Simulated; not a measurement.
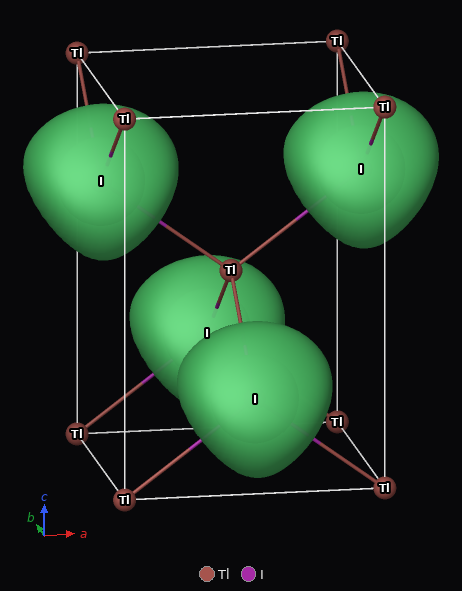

Figure. TlI. Isosurface of the ELF at 0.65 (green), seen slightly off an axis. Only the valence region is drawn (cores and ρ < 0.01 e/Å³ removed). Sticks mark near contacts.

Space group I-4m2; started from the zincblende prototype, which need not be the ambient phase; changed on purpose from its base cell (uniaxial x strain +5.2%).

Method: DFT, PBE, plane waves, PAW.

Core electrons are frozen (PAW), and the valence fields are smoothed inside the atomic spheres.

```yaml
crystal:
  lattice:
    - [0.00000, 3.94330, -3.94330]
    - [0.00000, -3.94330, -3.94330]
    - [-8.30065, 0.00000, 0.00000]
  atoms:
    - { symbol: Tl, position: [0.50000, 0.50000, 0.50000] }
    - { symbol: Tl, position: [0.00000, 0.00000, 0.00000] }
    - { symbol: I, position: [0.00000, 0.50000, 0.75000] }
    - { symbol: I, position: [0.50000, 0.00000, 0.25000] }
```

### What do the ELF domains correspond to?

The ELF exceeds this value in two regions wrapped around I (the valence shell of each), counted in one cell of 4 atoms. Regions shared between cells count once. Along the contacts the grid gives the following. Tl–I (3.48 Å): the ELF peaks at about 0.75 in the valence shell of I, 1.3 Å from its nucleus, and drops to about 0.15 between the two atoms.

### Metal or insulator at this level of theory?

It is gapped, with a Kohn–Sham gap of 2.7 eV on the k-point mesh (the band edges may lie off the mesh, which would make the gap smaller).

Time and hardware: the PBE single point behind this (2 atoms in its input) took 3.2 s on 4 threads (processor not recorded). Launch command: `dft run input.yaml --threads 4 --pin off --max-ram 3686MiB --backend cpu --events-out ev --progress --plain --runs-dir out`. The program was a development build.
